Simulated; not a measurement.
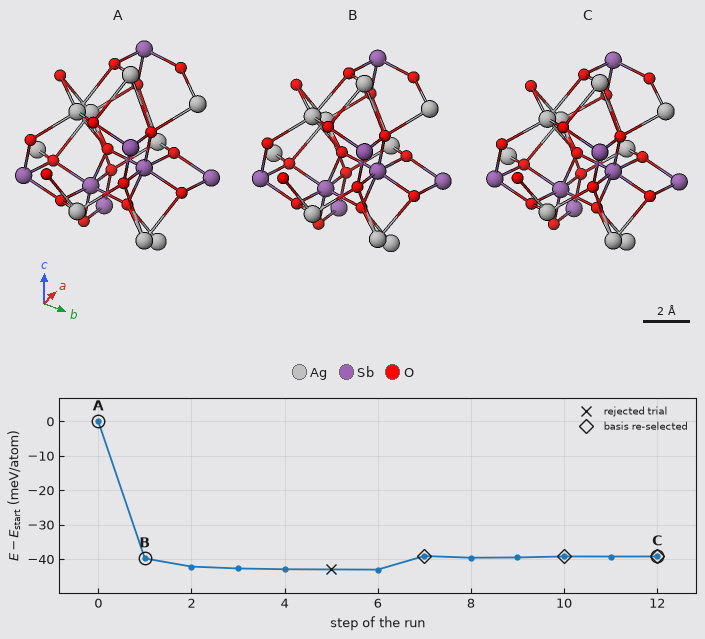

Frames of a relaxation of a crystal of AgSbO₃ (built on the ilmenite type), marked on the history of the run. A ball-and-stick model of the atoms within 5.0 Å of the atom that moves most (axes of the conventional cell (3 times the calculation's cell)), seen from a free direction. Lengths and directions refer to the drawn axes.

All numbers below come from an electronic-structure code, DFT, LDA, plane waves, PAW. Set-up: plane-wave cutoff 420 eV; k-point mesh 6 × 6 × 6; occupations fermi dirac; smearing width 0.02 eV; no spin polarisation; cell and atoms relaxed; force threshold 0.005 eV/Å.

> Describe the path.

Over 8 accepted moves (12 points after the start) the energy falls by 39.2 meV per atom. The largest force component goes from 0.22 to 0.00028 eV/Å. Pressure: −9.39 GPa at the start and 0.00 GPa at the end. The line search rejected the trial step at point 5 of the run, counted from 0. The SCF was repeated 3 times at an unchanged geometry on a basis and grid sized afresh for the cell, which shifted the energy by 4.0 meV per atom at most. The largest moves relative to the cell, 0.050 Å, are those of O atoms. Largest moves by element: O 0.050 Å, Ag 0.016 Å, Sb 0.016 Å. The drawn cell changes as follows: a = b 5.425 → 5.328 Å (−1.8 %), c 17.004 → 16.004 Å (−5.9 %); the volume changes by −9.2 %. Among the contacts that change: Ag–O 2.757 → 2.608 Å, Ag–O 2.404 → 2.300 Å, O–Sb 2.024 → 1.990 Å, O–Sb 2.044 → 2.015 Å. Bond angles that change, for instance: O–Ag–O 97.6° → 100.6°. The space group stays R-3 (No. 148). Cost: 110 s on 4 threads of Arm Neoverse N1, on a shared host, peak memory 0.7 GiB. Energy changes below include the shifts from bases selected anew. From step 0 to 1: Ag atoms move most (0.06 Å), volume −10.1 %, energy −39.8 meV per atom. From step 1 to 12: Ag atoms move most (0.08 Å), volume +1.0 %, energy +0.6 meV per atom.
